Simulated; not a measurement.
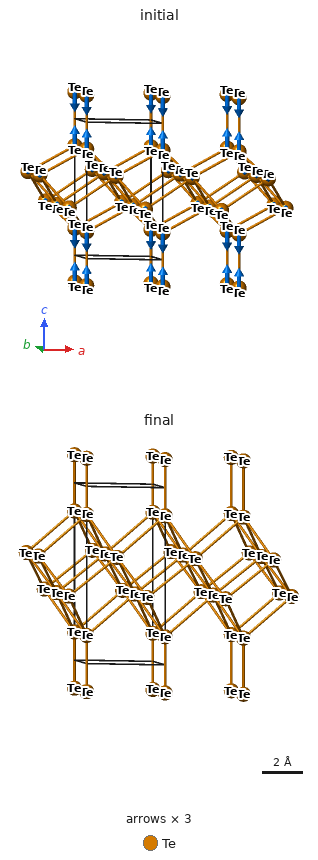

The structure of solid Te (a generated structure, set up in P-3m1) (coarse preliminary run) before (top) and after (bottom) a relaxation, at one scale. The blue arrows give the displacements (the part carried along by the change of the cell is left out), magnified 3 times.

Style: ball-and-stick. Shown: the cell of the calculation, repeated 2 × 1 × 1 with one cell outlined, from a free direction.

The calculation used DFT PBE, scalar-relativistic, plane waves, PAW. (plane-wave cutoff 420 eV; k-point mesh 6 × 6 × 4; occupations gaussian; smearing width 0.1 eV; no spin polarisation; cell and atoms relaxed; force threshold 0.04 eV/Å; at most 70 steps)

Summarise the run.

Over 9 accepted moves (12 points after the start) the energy falls by 1154 meV per atom. The largest force component goes from 1.9 to 0.012 eV/Å. Pressure: 38.09 GPa at the start and −0.04 GPa at the end. The line search rejected the trial step at point 10 of the run, counted from 0. The SCF was repeated twice at an unchanged geometry on a basis and grid sized afresh for the cell, which shifted the energy by 18.1 meV per atom at most. The largest moves relative to the cell, 0.35 Å, are those of Te atoms. Cell: a = b 4.134 → 4.256 Å (+2.9 %), c 6.889 → 8.947 Å (+29.9 %). Volume +37.6 %. Near-neighbour distances that change, for instance: Te–Te 2.716 → 3.222 Å, Te–Te 2.862 → 3.131 Å, Te–Te 2.720 → 2.838 Å. Among the angles between lasting bonds that change: Te–Te–Te 99.1° → 82.7°, Te–Te–Te 118.5° → 130.3°, Te–Te–Te 84.1° → 95.8°. The space group stays P-3m1 (No. 164).

The PBE cell relaxation behind this (4 atoms in its input) took 3.4 min on one thread of Intel Xeon at 2.5 GHz (Skylake/Cascade Lake), with a peak memory of 0.46 GiB. Command: `dft run input.yaml --threads 1 --pin off --max-ram 2560MiB --backend cpu --events-out ev --progress --plain --runs-dir out`. The host was shared, so the time is rough. The program was a development build.
